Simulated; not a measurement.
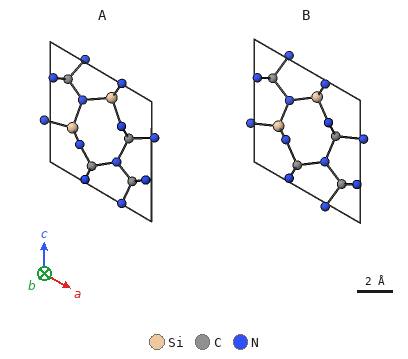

Two geometries of solid SiC2N4 (built on the beta-nitride host type), drawn at one scale. One is the start of a relaxation, the other its converged end. The picture is a ball-and-stick view of the cell of the calculation, seen along the b axis.

These are results of DFT, PBE, plane waves, PAW, not measurements. (plane-wave cutoff 420 eV; k-point mesh 4 × 8 × 4; occupations fermi dirac; smearing width 0.02 eV; no spin polarisation; cell and atoms relaxed; force threshold 0.005 eV/Å)

Q: Which geometry has the lower energy?

A: Structure A is the relaxed one. The energy falls by 321 meV per atom in 13 accepted moves (16 points after the start). Largest force component: 6.9 eV/Å at the start, 0.0026 eV/Å at the end. Pressure: −16.94 GPa at the start and −0.02 GPa at the end. The line search rejected the trial step at point 9 of the run, counted from 0. At 2 points the geometry stayed and the basis and grid were re-selected for the new cell (energy shift of 2.7 meV per atom at most each time). The atom that moves furthest relative to the cell is an N atom (0.27 Å along [−1 0 1]). By element the largest moves are N 0.27 Å, C 0.15 Å, Si 0.09 Å. The drawn cell changes as follows: a 7.121 → 6.836 Å (−4.0 %), b 2.720 → 2.595 Å (−4.6 %), c 7.121 → 6.967 Å (−2.2 %), β 120.0° → 120.5°; the volume changes by −10.9 %. Among the contacts that change: C–N 1.624 → 1.415 Å, C–N 1.619 → 1.440 Å, C–N 1.619 → 1.481 Å, N–Si 1.624 → 1.754 Å. Among the angles between lasting bonds that change: N–Si–N 106.8° → 94.5°, N–C–N 106.8° → 118.9°, N–Si–N 113.6° → 101.8°. The space group stays Pm (No. 6). The run took 95 s on 1 × NVIDIA H100 80GB HBM3 with 2 threads of AMD EPYC 7R13 Processor (Zen 3), with other jobs on the host, peak memory 1.2 GiB.
